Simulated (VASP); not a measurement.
## Geometry relaxation of Zn2Ga2O3 (part 3 of 5)

Continued. System: Zn2Ga2O3 (P6/mmm, 7 atoms in the cell). Method: Kohn-Sham DFT of a periodic cell, PBE, VASP PAW PBE potentials, recommended, no spin polarisation (VASP 6.6.1); cutoff 520 eV, 4×4×2 k-mesh, Gaussian smearing of 0.15 eV. The structure was made by a generator; it need not be a known phase.

Geometry of the input (Å; fractional positions):
```
3.9941  0.0000  0.0000
-1.9970  3.4590  0.0000
0.0000  0.0000  6.5826
Zn 0.0000  0.0000  0.3025
Zn 0.0000  0.0000  0.6975
Ga 0.3333  0.6667  0.5000
Ga 0.6667  0.3333  0.5000
O  0.5000  0.0000  0.0000
O  -0.0000  0.5000  0.0000
O  0.5000  0.5000  0.0000
```

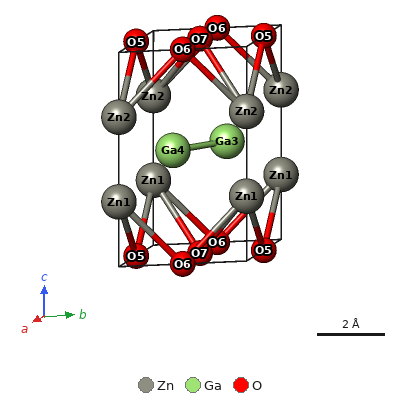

*The input geometry (ball-and-stick view of the cell of the calculation, seen slightly off an axis; atoms are numbered from 1 in the order of the input). An atom can appear more than once, as a periodic image.*

### Parts of OUTCAR, continued
```
 k-point     3 :       0.5000    0.0000    0.0000
  band No.  band energies     occupation
      1     -15.4048      2.00000
      2     -14.1814      2.00000
      3     -12.1862      2.00000
      4     -11.2935      2.00000
      5     -11.2365      2.00000
      6     -11.0939      2.00000
      7     -11.0600      2.00000
      8     -10.9619      2.00000
      9     -10.7438      2.00000
     10     -10.6888      2.00000
     11     -10.6097      2.00000
     12     -10.4437      2.00000
     13     -10.4343      2.00000
     14      -3.9441      2.00000
     15      -3.7692      2.00000
     16      -3.0805      2.00000
     17      -3.0164      2.00000
     18      -2.8561      2.00000
     19      -2.7224      2.00000
     20      -2.6940      2.00000
     21      -2.6062      2.00000
     22      -2.5679      2.00000
     23      -2.5655      2.00000
     24      -2.5005      2.00000
     25      -2.0827      2.00000
     26      -1.7617      2.00000
     27      -0.8160      2.00000
     28       0.3435      2.00000
     29       0.7226      2.00000
     30       1.1373      2.00000
     31       2.1903      2.00000
     32       2.2034      2.00000
     33       2.2676      2.00000
     34       3.1272      2.00000
     35       4.5023      0.00512
     36       4.7417      0.00000
     37       5.2865      0.00000
     38       6.0339      0.00000
     39       8.3551      0.00000
     40       8.9495      0.00000

 k-point     4 :       0.2500    0.2500    0.0000
  band No.  band energies     occupation
      1     -15.4494      2.00000
      2     -14.0510      2.00000
      3     -12.3104      2.00000
      4     -11.3488      2.00000
      5     -11.1474      2.00000
      6     -11.1186      2.00000
      7     -11.0798      2.00000
      8     -10.9196      2.00000
      9     -10.7769      2.00000
     10     -10.6446      2.00000
     11     -10.5989      2.00000
     12     -10.5901      2.00000
     13     -10.3395      2.00000
     14      -4.2336      2.00000
     15      -3.3269      2.00000
     16      -3.3147      2.00000
     17      -2.7747      2.00000
     18      -2.7476      2.00000
     19      -2.7140      2.00000
     20      -2.6630      2.00000
     21      -2.6213      2.00000
     22      -2.6096      2.00000
     23      -2.5171      2.00000
     24      -2.4563      2.00000
     25      -1.8521      2.00000
     26      -1.1259      2.00000
     27      -0.8911      2.00000
     28      -0.6036      2.00000
     29       0.5168      2.00000
     30       0.8528      2.00000
     31       1.7131      2.00000
     32       1.7290      2.00000
     33       1.7893      2.00000
     34       4.0740      1.78481
     35       4.3227      0.26876
     36       5.2592      0.00000
     37       6.1856      0.00000
     38       7.1516      0.00000
     39       7.5178      0.00000
     40       9.9681      0.00000

 k-point     5 :       0.0000    0.0000    0.5000
  band No.  band energies     occupation
      1     -16.6432      2.00000
      2     -11.9885      2.00000
      3     -11.9885      2.00000
      4     -11.2027      2.00000
      5     -11.0064      2.00000
      6     -11.0064      2.00000
      7     -11.0034      2.00000
      8     -11.0034      2.00000
      9     -10.7656      2.00000
     10     -10.7656      2.00000
     11     -10.6547      2.00000
     12     -10.6547      2.00000
     13     -10.6124      2.00000
     14      -6.3783      2.00000
     15      -3.5273      2.00000
     16      -3.5273      2.00000
     17      -3.4950      2.00000
     18      -3.0432      2.00000
     19      -2.9143      2.00000
     20      -2.7613      2.00000
     21      -2.7613      2.00000
     22      -2.6327      2.00000
     23      -2.6327      2.00000
     24      -2.5422      2.00000
     25      -2.5422      2.00000
     26      -0.8500      2.00000
     27      -0.8500      2.00000
     28      -0.8332      2.00000
     29      -0.0852      2.00000
     30       2.6711      2.00000
     31       2.6711      2.00000
     32       5.0307      0.00000
     33       5.3689      0.00000
     34       5.3689      0.00000
     35       6.2349      0.00000
     36       6.2349      0.00000
     37       7.1376      0.00000
     38       7.2876      0.00000
     39       7.5994      0.00000
     40       7.5995      0.00000

 k-point     6 :       0.2500    0.0000    0.5000
  band No.  band energies     occupation
      1     -16.2123      2.00000
      2     -12.9405      2.00000
      3     -12.0908      2.00000
      4     -11.2171      2.00000
      5     -11.1536      2.00000
      6     -11.1096      2.00000
      7     -11.0330      2.00000
      8     -10.9859      2.00000
      9     -10.6967      2.00000
     10     -10.6778      2.00000
     11     -10.6309      2.00000
     12     -10.5671      2.00000
     13     -10.5481      2.00000
     14      -5.6582      2.00000
     15      -3.5885      2.00000
     16      -3.2452      2.00000
     17      -2.9972      2.00000
     18      -2.8701      2.00000
     19      -2.7594      2.00000
     20      -2.6765      2.00000
     21      -2.6614      2.00000
     22      -2.6518      2.00000
     23      -2.6048      2.00000
     24      -2.5925      2.00000
     25      -2.2512      2.00000
     26      -1.3090      2.00000
     27      -0.4406      2.00000
     28      -0.2097      2.00000
     29       0.7493      2.00000
     30       0.9980      2.00000
     31       2.2216      2.00000
     32       2.5418      2.00000
     33       4.0738      1.78553
     34       4.1320      1.51140
     35       4.7171      0.00000
     36       5.1495      0.00000
     37       6.0663      0.00000
     38       7.1354      0.00000
     39       8.4112      0.00000
     40       9.6848      0.00000

 k-point     7 :       0.5000    0.0000    0.5000
  band No.  band energies     occupation
      1     -15.4033      2.00000
      2     -14.1802      2.00000
      3     -12.1882      2.00000
      4     -11.2935      2.00000
      5     -11.2367      2.00000
      6     -11.0947      2.00000
      7     -11.0567      2.00000
      8     -10.9592      2.00000
      9     -10.7430      2.00000
     10     -10.6902      2.00000
     11     -10.6098      2.00000
     12     -10.4455      2.00000
     13     -10.4343      2.00000
     14      -3.9835      2.00000
     15      -3.6284      2.00000
     16      -3.3069      2.00000
     17      -2.9359      2.00000
     18      -2.8344      2.00000
     19      -2.7824      2.00000
     20      -2.7169      2.00000
     21      -2.7024      2.00000
     22      -2.6809      2.00000
     23      -2.5710      2.00000
     24      -2.4309      2.00000
     25      -2.1860      2.00000
     26      -2.1794      2.00000
     27       0.4193      2.00000
     28       0.5133      2.00000
     29       1.3204      2.00000
     30       1.3229      2.00000
     31       1.7166      2.00000
     32       2.1623      2.00000
     33       2.2677      2.00000
     34       3.5680      2.00000
     35       3.6712      2.00000
     36       3.9560      1.98129
     37       4.4438      0.02459
     38       6.0339      0.00000
     39       8.8585      0.00000
     40       9.9587      0.00000

 k-point     8 :       0.2500    0.2500    0.5000
  band No.  band energies     occupation
      1     -15.4478      2.00000
      2     -14.0501      2.00000
      3     -12.3130      2.00000
      4     -11.3488      2.00000
      5     -11.1474      2.00000
      6     -11.1191      2.00000
      7     -11.0746      2.00000
      8     -10.9181      2.00000
      9     -10.7758      2.00000
     10     -10.6466      2.00000
     11     -10.5989      2.00000
     12     -10.5918      2.00000
     13     -10.3397      2.00000
     14      -4.3025      2.00000
     15      -3.2691      2.00000
     16      -3.1370      2.00000
     17      -2.9776      2.00000
     18      -2.8458      2.00000
     19      -2.7483      2.00000
     20      -2.7365      2.00000
     21      -2.7280      2.00000
     22      -2.6338      2.00000
     23      -2.5923      2.00000
     24      -2.4689      2.00000
     25      -1.8134      2.00000
     26      -0.9536      2.00000
     27      -0.8854      2.00000
     28      -0.1907      2.00000
     29       0.3374      2.00000
     30       1.6032      2.00000
     31       1.6298      2.00000
     32       1.6419      2.00000
     33       2.6495      2.00000
     34       2.7628      2.00000
     35       4.2400      0.74426
     36       5.2272      0.00000
     37       5.9625      0.00000
     38       6.3079      0.00000
     39       7.6688      0.00000
     40       9.7196      0.00000

[... ionic steps 4 to 11 ...]

--------------------------------------- Ionic step       12  -------------------------------------------

 number of electron      67.9999805 magnetization

------------------------ aborting loop because EDIFF is reached ----------------------------------------

  FORCE on cell =-STRESS in cart. coord.  units (eV):
  Direction    XX          YY          ZZ          XY          YZ          ZX
  --------------------------------------------------------------------------------------
  -------------------------------------------------------------------------------------
  Total       -0.0012140     -0.0012140     -0.5529953     -0.0000000      0.0000000     -0.0000000
  in kB       -0.0202391     -0.0202391     -9.2189588     -0.0000000      0.0000000     -0.0000000
  external PRESSURE =      -3.0864790 kB  Pullay stress =       0.0000000 kB

 VOLUME and BASIS-vectors are now :
 -----------------------------------------------------------------------------
  energy-cutoff  :      520.00
  volume of cell :       96.11
      direct lattice vectors                 reciprocal lattice vectors
     4.171888764  0.000000000 -0.000000000     0.239699584  0.138390619 -0.000000000
    -2.085944377  3.612961643  0.000000000    -0.000000000  0.276781239  0.000000000
     0.000000000 -0.000000000  6.376084230     0.000000000  0.000000000  0.156836071

 POSITION                                       TOTAL-FORCE (eV/Angst)
 -----------------------------------------------------------------------------------
      0.00000     -0.00000      1.26070         0.000000     -0.000000     -0.143599
      0.00000     -0.00000      5.11539        -0.000000      0.000000      0.143599
     -0.00000      2.40864      3.18804        -0.000000     -0.000000      0.000000
      2.08594      1.20432      3.18804         0.000000      0.000000      0.000000
      2.08594      0.00000      6.37608        -0.000000     -0.000000      0.000000
     -1.04297      1.80648      6.37608        -0.000000     -0.000000      0.000000
      1.04297      1.80648      6.37608        -0.000000     -0.000000      0.000000
 -----------------------------------------------------------------------------------
    total drift:                               -0.000000      0.000000     -0.000000

  FREE ENERGIE OF THE ION-ELECTRON SYSTEM (eV)
  ---------------------------------------------------
  free  energy   TOTEN  =       -19.5373932226 eV

  energy  without entropy=      -19.4462924969  energy(sigma->0) =      -19.49184286

--------------------------------------- Ionic step       13  -------------------------------------------

 number of electron      67.9999803 magnetization

------------------------ aborting loop because EDIFF is reached ----------------------------------------

  FORCE on cell =-STRESS in cart. coord.  units (eV):
  Direction    XX          YY          ZZ          XY          YZ          ZX
  --------------------------------------------------------------------------------------
  -------------------------------------------------------------------------------------
  Total        0.3580802      0.3580802     -0.1718455      0.0000000      0.0000000     -0.0000000
  in kB        5.9775465      5.9775464     -2.8686712      0.0000000      0.0000000     -0.0000000
  external PRESSURE =       3.0288072 kB  Pullay stress =       0.0000000 kB

 VOLUME and BASIS-vectors are now :
 -----------------------------------------------------------------------------
  energy-cutoff  :      520.00
  volume of cell :       95.98
      direct lattice vectors                 reciprocal lattice vectors
     4.169806088  0.000000000 -0.000000000     0.239819305  0.138459741 -0.000000000
    -2.084903039  3.611157993  0.000000000    -0.000000000  0.276919482  0.000000000
     0.000000000 -0.000000000  6.373904364     0.000000000  0.000000000  0.156889709

 POSITION                                       TOTAL-FORCE (eV/Angst)
 -----------------------------------------------------------------------------------
      0.00000     -0.00000      1.25963        -0.000000      0.000000     -0.110888
      0.00000     -0.00000      5.11427         0.000000     -0.000000      0.110888
     -0.00000      2.40744      3.18695        -0.000000     -0.000000     -0.000000
      2.08490      1.20372      3.18695        -0.000000      0.000000      0.000000
      2.08490      0.00000     -0.00000        -0.000000      0.000000     -0.000000
     -1.04245      1.80558      0.00000        -0.000000      0.000000     -0.000000
      1.04245      1.80558     -0.00000        -0.000000      0.000000     -0.000000
 -----------------------------------------------------------------------------------
    total drift:                                0.000000      0.000000     -0.000000

  FREE ENERGIE OF THE ION-ELECTRON SYSTEM (eV)
  ---------------------------------------------------
  free  energy   TOTEN  =       -19.5374402684 eV

  energy  without entropy=      -19.4464919584  energy(sigma->0) =      -19.49196611

--------------------------------------- Ionic step       14  -------------------------------------------

 number of electron      67.9999820 magnetization

 Free energy of the ion-electron system (eV)
  ---------------------------------------------------
  ext. energy  EPLUGINS =         0.00000000
  ---------------------------------------------------
  free energy    TOTEN  =       -19.53992262 eV

  energy without entropy =      -19.45039015  energy(sigma->0) =      -19.49515639

 E-fermi :   3.3567     XC(G=0): -11.0396     alpha+bet : -9.2533

 val. band max:        3.3472820059   @ k =   0.2500   0.0000   0.5000
 cond. band min:       3.3761424968   @ k =   0.5000   0.0000   0.5000
 fundamental gap:      0.0288604909
 Fermi energy:         3.3566613266

 k-point     1 :       0.0000    0.0000    0.0000
  band No.  band energies     occupation
      1     -16.5222      2.00000
      2     -12.6542      2.00000
      3     -12.6542      2.00000
      4     -11.8333      2.00000
      5     -11.6870      2.00000
      6     -11.6870      2.00000
      7     -11.6674      2.00000
      8     -11.6674      2.00000
      9     -11.4677      2.00000
     10     -11.4677      2.00000
     11     -11.4134      2.00000
     12     -11.4134      2.00000
     13     -11.3829      2.00000
     14      -6.2429      2.00000
     15      -4.0695      2.00000
     16      -4.0695      2.00000
     17      -3.8252      2.00000
     18      -3.6682      2.00000
     19      -3.3229      2.00000
     20      -3.3229      2.00000
     21      -3.3116      2.00000
     22      -3.2030      2.00000
     23      -3.2030      2.00000
     24      -3.1970      2.00000
     25      -3.1970      2.00000
     26      -2.2652      2.00000
     27      -1.2895      2.00000
     28      -1.2895      2.00000
     29       2.0960      2.00000
     30       2.0960      2.00000
     31       2.3784      2.00000
     32       2.8035      2.00000
     33       4.0245      0.00000
     34       4.2913      0.00000
     35       4.2913      0.00000
     36       5.1324      0.00000
     37       5.1325      0.00000
     38       5.5613      0.00000
     39       7.1184      0.00000
     40       7.1184      0.00000

 k-point     2 :       0.2500    0.0000    0.0000
  band No.  band energies     occupation
      1     -16.1462      2.00000
      2     -13.3900      2.00000
      3     -12.7241      2.00000
      4     -11.8407      2.00000
      5     -11.7839      2.00000
      6     -11.7563      2.00000
      7     -11.7059      2.00000
      8     -11.6682      2.00000
      9     -11.4453      2.00000
     10     -11.4206      2.00000
     11     -11.3960      2.00000
     12     -11.3185      2.00000
     13     -11.3122      2.00000
     14      -5.6430      2.00000
     15      -3.9614      2.00000
     16      -3.8913      2.00000
     17      -3.7813      2.00000
     18      -3.4337      2.00000
     19      -3.2999      2.00000
     20      -3.2621      2.00000
     21      -3.2538      2.00000
     22      -3.2323      2.00000
     23      -3.2315      2.00000
     24      -3.2065      2.00000
     25      -2.4348      2.00000
     26      -1.9586      2.00000
     27      -1.7989      2.00000
     28      -0.7064      2.00000
     29       0.5619      2.00000
     30       1.3465      2.00000
     31       1.8663      2.00000
     32       2.8781      1.99999
     33       3.0103      1.99891
     34       3.2762      1.55188
     35       3.3061      1.36664
     36       4.3013      0.00000
     37       5.0042      0.00000
     38       5.6837      0.00000
     39       6.5658      0.00000
     40       8.8104      0.00000
```

The PBE cell relaxation behind this (7 atoms in its input) took 2 min of wall time on one MPI rank of Intel Xeon Platinum 8488C (Sapphire Rapids). Command: `mpirun -np 1 vasp_std > vasp.out`. The host was shared with other jobs.
